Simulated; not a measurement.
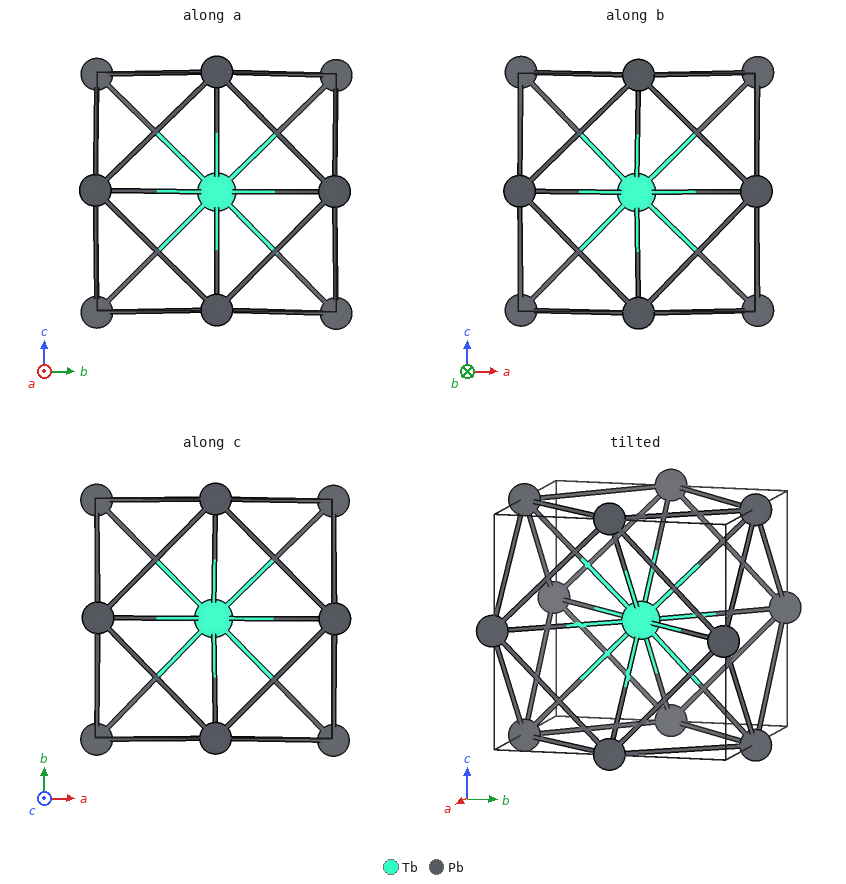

Ball-and-stick representation of a periodic structure, projected along the a axis, along the b axis, along the c axis and slightly off an axis. The unit cell is outlined; an atom on or near a face, edge or corner is repeated at each equivalent position.

Lattice parameters: a = 4.793 Å, b = 4.843 Å, c = 4.819 Å, α = 90.29°, β = 90.05°, γ = 90.26°. Put a along x and b in the xy plane.

Express the structure as a POSCAR file, with free fractional coordinates to two decimals.

```
Tb Pb
1.0
     4.793    0.000    0.000
    -0.022    4.843    0.000
    -0.004   -0.024    4.819
Tb Pb
1 3
Direct
  0.50 0.50 0.50
  0.01 0.50 0.00
  0.01 0.99 0.50
  0.51 0.00 0.99
```

Shown is a generated cell, made by substituting some atoms of a known structure, with the atoms shaken, as it stood before any relaxation. It was set up as input for a calculation with the program.

The run behind this (4 atoms in its input) was stopped at its time limit after 38 min of wall time on 2 threads (processor not recorded). The program was a development build.
